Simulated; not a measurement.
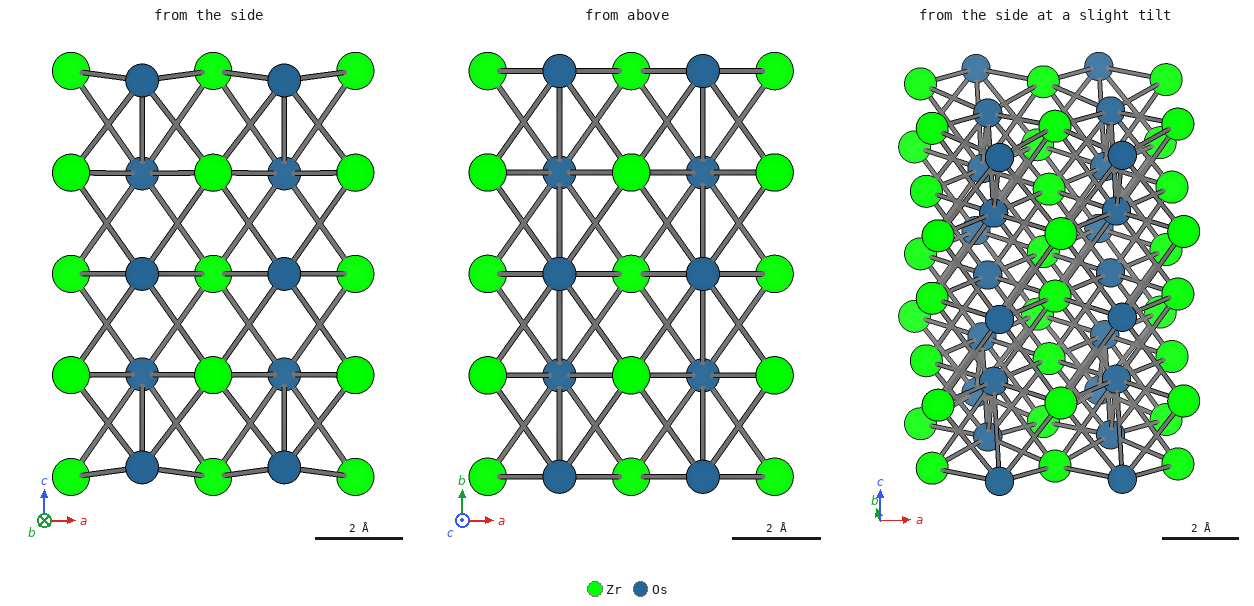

A ball-and-stick picture of a periodic slab, seen from the side, from above and from the side at a slight tilt. The surface normal points up in side views; the vacuum is left out. 2×2 cells are drawn in the plane, with atoms at the edges repeated.

The cell holds 5 Zr, 5 Os. The slab was cut from bulk ZrOs (Pm-3m).

Q: What is exposed at the top and at the bottom?

A: The top face ends in Os and Zr, the bottom face in Os and Zr. The two faces are alike.

Q: Read the thickness off the scale bar.

A: About 9 Å from the lowest to the highest atom.

Q: State the number of planes and their content from above.

A: Five planes: ZrOs / ZrOs / ZrOs / ZrOs / ZrOs.

Q: What is the orientation of the surface?

A: (1 1 0).

Setup: unnamed code, DFT PBE, scalar-relativistic, plane waves, PAW; plane waves up to 420 eV, k-grid 11×8×1, Gaussian smearing of 0.1 eV, no spin polarisation.

Q: Estimate the work function for the two faces.

A: 4.31 eV on both faces.

The structure was taken from a structure type filled with these elements by a generator (whether the compound takes this form wasn't checked); a slab was cut from it. The atoms were relaxed in a fixed cell with DFT PBE, scalar-relativistic, plane waves, PAW.

Time and hardware: the PBE relaxation behind this (10 atoms in its input) took 2.7 min (wall time) on 4 threads of Intel Xeon Platinum 8259CL (Skylake/Cascade Lake), with a peak memory of 1.5 GiB. The command was `dft run input.yaml --threads 4 --pin off --max-ram 10240MiB --backend cpu --events-out ev --progress --plain --runs-dir out`. The host was shared, so the time is rough. The program was a development build.
